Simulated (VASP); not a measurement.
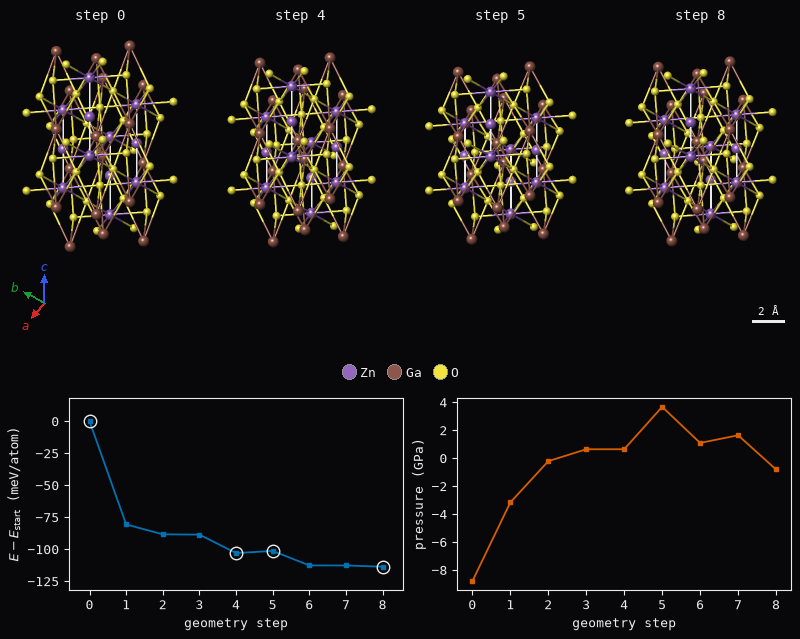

Frames of a relaxation of solid Zn2Ga2O3 (a generated structure, set up in P6/mmm), marked on the history of the run. Style: ball-and-stick. Shown: the cell of the calculation, from a free direction.

The run lets cell and atoms move.

Method: Kohn-Sham DFT of a periodic cell, PBE, VASP PAW PBE potentials, recommended (VASP).

The input:
```
PREC = Normal ; ENCUT = 520
EDIFF = 1E-4 ; ISMEAR = 0
SIGMA = 0.15 ; LREAL = False
LASPH = True ; NELM = 60
ALGO = Fast ; ISIF = 3
LWAVE = False ; LCHARG = False
GGA = PE ; IBRION = 2
NSW = 24 ; EDIFFG = -0.08
```

Launched with:
```bash
cat potpaw_PBE.64/Zn/POTCAR potpaw_PBE.64/Ga_d/POTCAR potpaw_PBE.64/O/POTCAR > POTCAR
mpirun -np 1 vasp_std > vasp.out
```

**What happens along the run?**

After 8 geometry steps the energy has fallen by 114 meV per atom. All forces vanish by symmetry, so only the cell relaxes. Pressure: −8.80 GPa at the start and −0.80 GPa at the end. The atoms keep their places relative to the cell (all moves are under 0.005 Å). Cell: a = b 4.776 → 4.658 Å (−2.5 %), c 5.642 → 4.898 Å (−13.2 %). Volume −17.4 %. Some distances before and after: Ga–O 3.140 → 2.794 Å, O–Zn 2.388 → 2.329 Å. The space group stays P6/mmm (No. 191). The volume changes by over a tenth within one run on a fixed set of plane waves, so the end point should be relaxed again from the new cell. From step 0 to 4: volume −17.7 %, energy −103 meV per atom. From step 4 to 5: volume −4.5 %, energy +1.7 meV per atom. From step 5 to 8: volume +5.1 %, energy −12.4 meV per atom.

Limits of the set-up: without a dispersion correction the spacing of layers or molecules that only dispersion holds together is unreliable.

Timing: the PBE cell relaxation behind this (7 atoms in its input) took 88 s (wall time) on one MPI rank of Intel Xeon 6975P-C (Granite Rapids). The host was shared with other jobs.
